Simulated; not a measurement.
**A series of single points on W**

System: W (Fddd, 2 atoms in the cell).
Method: DFT, revPBE, plane waves (420 eV) with PAW, scalar-relativistic, no spin polarisation.

The 6 runs differ only in the geometry, by an even scaling of the cell at fixed fractional positions.

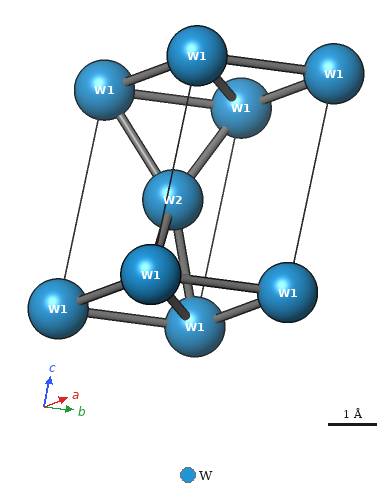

Figure 1. The structure of run 4 (ball-and-stick view of the reduced cell, seen at an oblique angle; atoms are numbered from 1 in the order of the input).

### Input of run 4
```yaml
crystal:
  lattice:
    - [-1.9118619255, 1.9118122845, 1.3515527232]
    - [1.9118122845, -1.9118619255, 1.3515527232]
    - [3.2173853545, 3.2173853545, -1.3516436408]
  atoms:
    - { symbol: W, position: [0.9999924972, 7.5028e-06, 0.0] }
    - { symbol: W, position: [0.7500075028, 0.2499924972, 0.5] }
hamiltonian:
  xc: revpbe
  pseudopotentials:
    kind: paw
    paw:
      W: "pseudopotentials/W.paw"
basis:
  ecutwfc: 420
  fft_grid_basis: typed
kpoints:
  mp_grid: { grid: [15, 15, 8], shift: [0, 0, 0] }
magnetization:
  spin_polarized: false
scf:
  occupations: { method: fermi_dirac, width: 0.1 }
  lower_state_search: "off"
output:
  stress: true
```

Run 5 differs from it as follows:
```diff
-    - [-1.9118619255, 1.9118122845, 1.3515527232]
-    - [1.9118122845, -1.9118619255, 1.3515527232]
-    - [3.2173853545, 3.2173853545, -1.3516436408]
+    - [-1.9370208887, 1.9369705944, 1.3693383513]
+    - [1.9369705944, -1.9370208887, 1.3693383513]
+    - [3.2597242277, 3.2597242277, -1.3694304653]
```

### Results, with one run withheld

| run | volume per atom (Å³) | free energy per atom, from the lowest run given (meV) | pressure (GPa) |
| --- | --- | --- | --- |
| 1 | 14.632 | 258.48 | 46.28 |
| 2 | 15.297 | 106.48 | 27.59 |
| 3 | 15.962 | 24.66 | 12.35 |
| 4 | 16.627 | 0.00 | −0.05 |
| 5 | 17.292 | ? | ? |
| 6 | 18.622 | 171.75 | −24.94 |

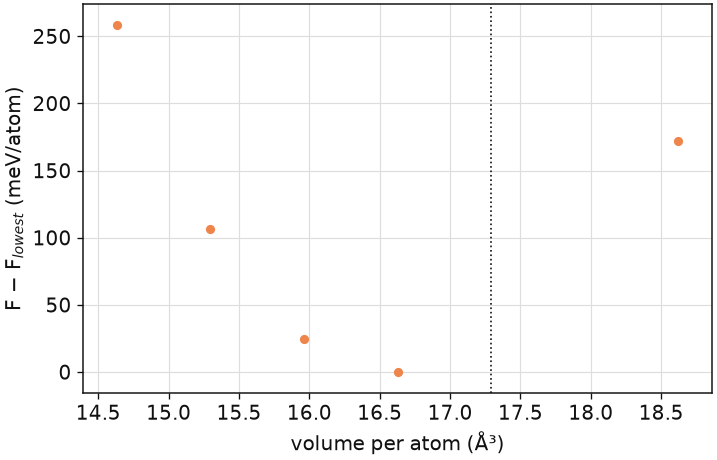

Figure 2. Free energy per atom of the runs given; the dotted line marks run 5.

What should run 5 give?

A cubic polynomial in V^(−2/3) (the Birch–Murnaghan form), fitted to the 5 runs given, misses them by at most 0.04 meV per atom. With x = V^(−2/3) − 0.15660 Å⁻², it reads F = 13.158 + 8541 x + 1.3858e+06 x² + 5.2637e+05 x³ (meV per atom). At run 5 it gives 21.70 meV per atom, and the run itself gives 21.84. The slope of the fit gives a pressure −dF/dV of −10.10 GPa there, and the run prints −10.13 GPa. The fit has its minimum at 16.626 Å³ per atom, where V d²F/dV² gives 279 GPa. Cell shape and fractional positions are held, so this is the stiffness under even scaling; the relaxed bulk modulus wasn't computed.

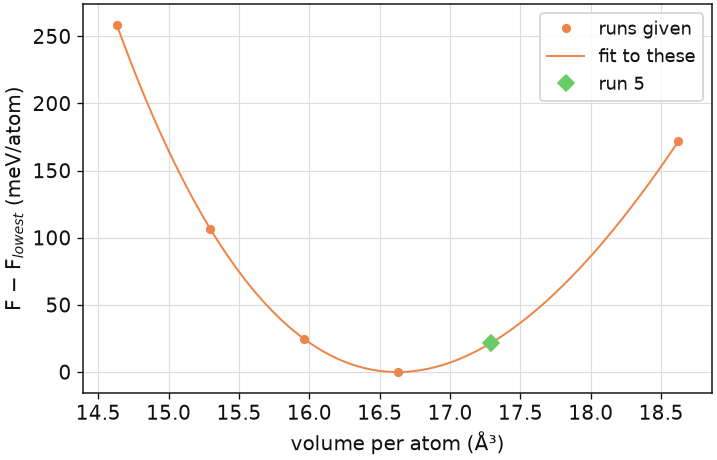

Figure 3. The fit and the withheld run.

### Output, shortened to warnings, some set-up lines, iterations and results (run 5)
```
Basis set: ecut = 420 eV, 659 PW (Γ)
Symmetry: 4 space group operations
k-points: 488 of 1800
Initial density: superposition of atomic densities (neutral atoms: chi_scale 0, normalization atom), corrected by the library's trained network
[...]
SCF iter   1: F=—  HF=-20787.172552 eV  |F-HF|=—  |Δ(HF+E_count)|=         —  Δρ=5.49e-3  dr2=3.89e-3  ethr=1.77e-3  ⟨swp⟩=5.0  Hψ=35680  notcnv=0
SCF iter   2: F=—  HF=-20787.173509 eV  |F-HF|=—  |Δ(HF+E_count)|=   9.57e-4  Δρ=3.23e-3  dr2=1.39e-3  ethr=1.39e-5  ⟨swp⟩=2.0  Hψ=15223  notcnv=0
SCF iter   3: F=—  HF=-20787.173630 eV  |F-HF|=—  |Δ(HF+E_count)|=   1.21e-4  Δρ=2.54e-4  dr2=1.58e-5  ethr=4.97e-6  ⟨swp⟩=2.2  Hψ=11738  notcnv=0
SCF iter   4: F=—  HF=-20787.173627 eV  |F-HF|=—  |Δ(HF+E_count)|=   3.27e-6  Δρ=6.91e-5  dr2=4.47e-7  ethr=5.63e-8  ⟨swp⟩=2.0  Hψ=14642  notcnv=0
SCF iter   5: F=-20787.173627 eV  HF=-20787.173627 eV  |F-HF|=1.17e-8  |Δ(HF+E_count)|=   2.91e-7  Δρ=1.16e-5  dr2=1.38e-8  ethr=1.60e-9  ⟨swp⟩=2.4  Hψ=12065  notcnv=0
SCF iter   6: F=-20787.173627 eV  HF=-20787.173627 eV  |F-HF|=4.44e-10  |Δ(HF+E_count)|=   1.35e-8  Δρ=1.96e-6  dr2=8.06e-10  ethr=4.93e-11  ⟨swp⟩=1.9  Hψ=28156  notcnv=0
SCF 1 converged in 6 iterations: F = -20787.173627 eV  dr2 = 8.06e-10
SCF converged after 6 iterations
Free energy (F): -20787.173627 eV
Harris-Foulkes:  -20787.173627 eV  (|F-HF|=4.44e-10)
Internal energy: -20787.138570 eV  (E = F + TS)
E sigma→0 (E₀):  -20787.156099 eV
Entropy (-TS):   -0.035056 eV (-17.528 meV/atom)
Fermi energy:    20.261258 eV
--- Per-component energies (eV) ---
  E_band       = -218.703185
  E_kinetic    = 893.964760
  E_local      = -1329.898737  (includes V_loc(G=0)·N_el)
  E_nonlocal   = -0.174892
  E_hartree    = 469.965594
  E_xc         = -532.010705
  E_vxc        = -474.276857  (∫ρ·V_xc dr)
  E_paw        = -17142.235424  (= ΣΔE_a)
  E_vpaw       = -248.247619  (= ΣTr[D̂ρ^β])
  E_aug_tail   = -0.000124  (compensation charges beyond the density's cutoff)
  E_ewald      = -3146.724036
  E_core_change = -0.025006  (= ΣΔE_core)
  E_smearing   = -0.035056  (= −TS)
  E_closure    = -0.000000  (closes the sum)
  Σ components = -20787.173627   (vs F -20787.173627, Δ=0.00e0)
--- Stress (GPa, compression-positive) ---
      -10.069260      -0.699837       0.008938
       -0.699837     -10.069260       0.008938
        0.008938       0.008938     -10.252274
  P = ⅓ Tr σ = -10.1303 GPa (-101.303 kbar)
```

Notes: Spin–orbit coupling is left out, which matters for W.

Run times: 6 timed runs behind this (revPBE equation of state; inputs of 2 atoms) took 17 to 20 s of wall time each (median 18 s), on 2 threads (processor not recorded). The program was a development build.
